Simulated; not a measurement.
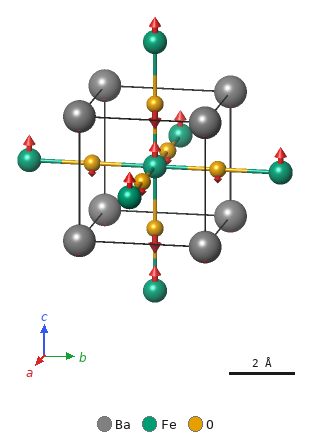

The lowest optical mode of crystalline BaFeO$_{3}$ (a generated structure), space group Pm-3m (No. 221), at the zone centre. Displacements are drawn as red arrows; their common scale and sign are arbitrary. Style: ball-and-stick. Shown: the cell of the calculation, slightly off an axis. Only the shorter bonds are drawn.

Computed with DFT PBE, scalar-relativistic, plane waves, PAW. Set-up: plane-wave cutoff 420 eV; k-point mesh 10 × 10 × 10; occupations gaussian; smearing width 0.2 eV; collinear spin.

The frequencies depend somewhat on the k-mesh and the smearing.

### Is this crystal at a minimum with respect to the drawn distortion?

Yes: this softest mode has a real frequency, and so have all others here. That speaks for this wave vector alone: the rest of the zone isn't judged here. This is the T₁u mode (triply degenerate; one member of the set is drawn) at 13.4 meV, the lowest optical level, infrared-active by symmetry. All motion is along c; it stretches short Fe–O bonds (1.97 Å); the kinetic energy is shared as Fe 64 %, O 32 %, Ba 4 %. In this calculation the crystal has no gap, so free carriers would screen its infrared response.

The PBE phonon run behind this took 29 min (wall time) on one thread of Intel Xeon 6975P-C (Granite Rapids), with a peak memory of 1.9 GiB. Command: `dft run input.yaml --threads 1 --pin off --max-ram 2560MiB --backend cpu --events-out ev --progress --plain --runs-dir out`. The host was shared, so the time is rough. The program was a development build.
